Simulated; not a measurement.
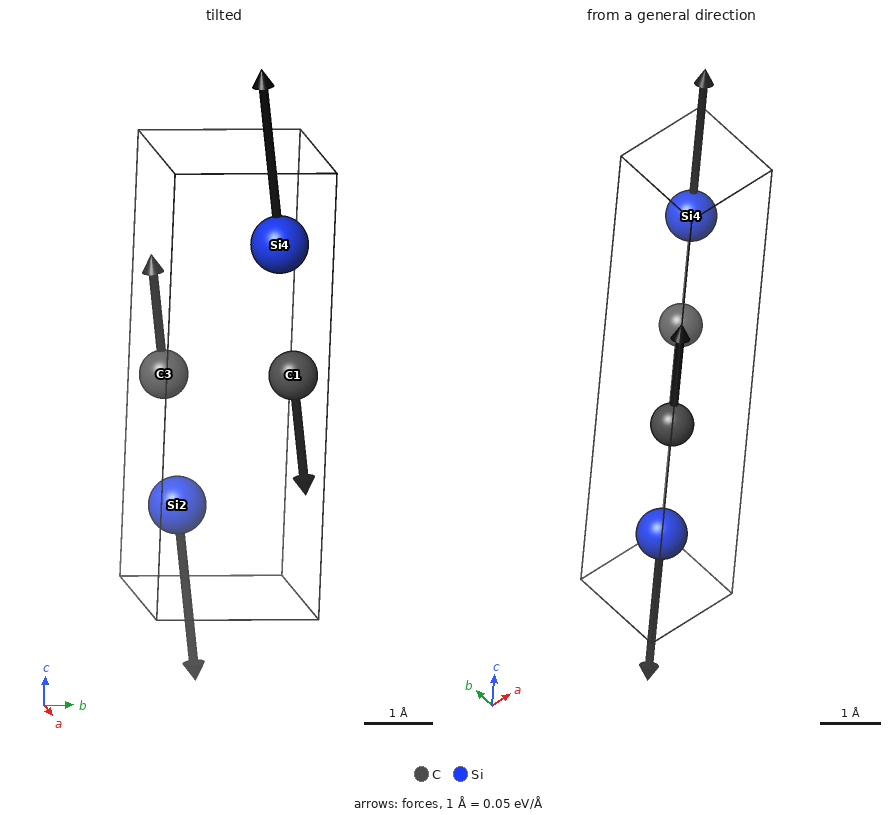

We look at a spheres-only model of the crystal slightly off an axis and from a general direction. The cell (the run's own, in a reduced setting) is outlined; an atom on or near a face, edge or corner is repeated at each equivalent position. The arrows are the computed forces on the atoms.

System: SiC. Level of theory and settings: unnamed code, DFT, r2SCAN, plane waves, PAW, E_cut = 500 eV, k-points about 0.24 Å⁻¹ apart, Fermi-Dirac smearing of 0.02 eV, no spin polarisation.

Q: Are the atoms in equilibrium?

A: No. The atoms still feel forces of up to about 0.12 eV/Å, above a usual threshold of 0.01 to 0.03 eV/Å.

Q: Which atom has the biggest force on it?

A: Si2 and Si4, about 0.12 eV/Å.

Q: Give the mean magnitude of the force by element.

A: Mean magnitudes: about Si 0.12 eV/Å, C 0.076 eV/Å.

The structure was taken from a structure type filled with these elements by a generator (whether the compound takes this form wasn't checked). Earlier steps of the study, as a rule a relaxation of our own, may have changed the cell and positions, so they can lie some per cent off the listed ones. It was run through an electronic-structure code as a DFT input.

The r2SCAN single point behind this (4 atoms in its input) took 10 s of wall time on 2 threads of Arm Neoverse V1, with a peak memory of 0.47 GiB. Launch command: `dft run input.yaml --threads 2 --pin off --max-ram 2211MiB --backend cpu --events-out ev --progress --plain --runs-dir out`. The host was shared, and the program was a development build.
